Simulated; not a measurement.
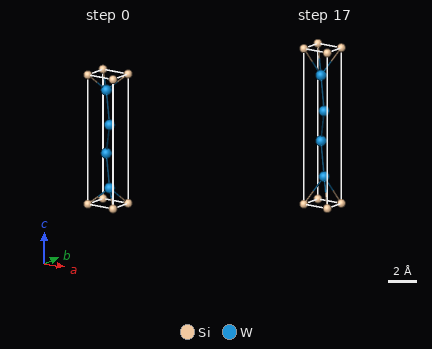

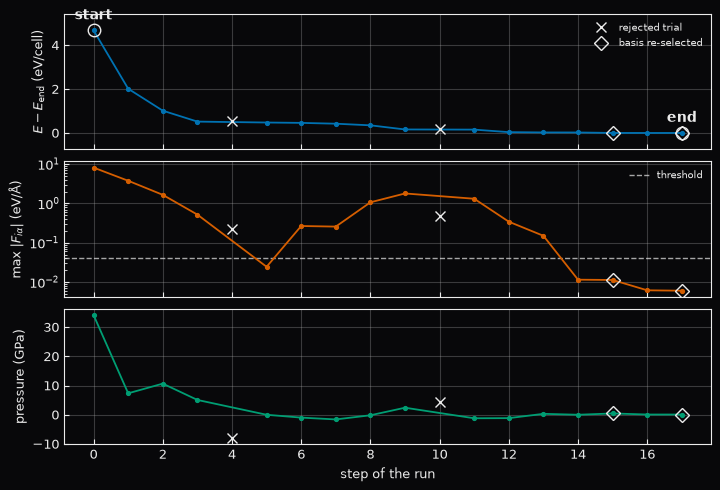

First and last geometry of a relaxation of a crystal of SiW$_{4}$ (a generated structure, set up in P-3m1) (coarse preliminary run), with the history of the run. Style: ball-and-stick. Shown: the cell of the calculation, slightly off an axis.

Level of theory: DFT PBE, scalar-relativistic, plane waves, PAW. Set-up: plane-wave cutoff 420 eV; k-point mesh 6 × 6 × 2; occupations gaussian; smearing width 0.1 eV; no spin polarisation; cell and atoms relaxed; force threshold 0.04 eV/Å; at most 70 steps.

Did the run converge, and what did it change?

Answer. It converged. The largest moves relative to the cell, 0.59 Å, are those of W atoms. Si stays in place. Cell: a = b 3.006 → 2.797 Å (−7.0 %), c 9.667 → 11.632 Å (+20.3 %). Volume +4.2 %. Some distances before and after: W–W 3.121 → 4.587 Å, Si–W 2.167 → 2.686 Å, W–W 3.006 → 2.797 Å, W–W 2.947 → 2.952 Å. Among the angles between lasting bonds that change: W–Si–W 92.1° → 117.3°, W–Si–W 87.9° → 62.7°. The space group stays P-3m1 (No. 164). Over 13 accepted moves (17 points after the start) the energy falls by 4.673 eV per cell of the calculation. The largest force component goes from 8.2 to 0.006 eV/Å. The pressure goes from 34.12 to 0.08 GPa. The line search rejected the trial steps at points 4, 10 of the run, counted from 0. At 2 points the geometry stayed and the basis and grid were re-selected for the new cell (energy shift of 21.4 meV per cell of the calculation at most each time).

```csv
step,"E − E(0), meV/atom","largest force component, eV/Å","pressure, GPa","volume, Å³/atom",note
0,0.00,8.1560,34.12,15.134,
1,-531.80,3.7692,7.33,15.941,
2,-731.63,1.6531,10.65,15.481,
3,-831.14,0.5192,5.07,15.718,
4,-825.57,0.2278,-8.02,16.477,rejected
5,-839.50,0.0244,-0.01,15.959,
6,-842.76,0.2665,-0.98,15.992,
7,-850.33,0.2572,-1.60,15.976,
8,-865.08,1.0679,-0.18,15.802,
9,-902.71,1.7922,2.41,15.642,
10,-902.70,0.4924,4.47,15.534,rejected
11,-904.12,1.3152,-1.21,15.866,
12,-927.18,0.3427,-1.16,15.806,
13,-929.84,0.1499,0.31,15.723,
14,-930.13,0.0115,0.00,15.739,
15,-934.41,0.0113,0.44,15.739,"same geometry, new basis"
16,-934.58,0.0062,0.08,15.764,
17,-934.59,0.0060,0.08,15.764,"same geometry, new basis"
```

Run time: the PBE cell relaxation behind this (5 atoms in its input) took 49 s of wall time on one thread of Arm Neoverse V1, with a peak memory of 0.35 GiB. Command: `dft run input.yaml --threads 1 --pin off --max-ram 2560MiB --backend cpu --events-out ev --progress --plain --runs-dir out`. The host was shared with other jobs. The program was a development build.
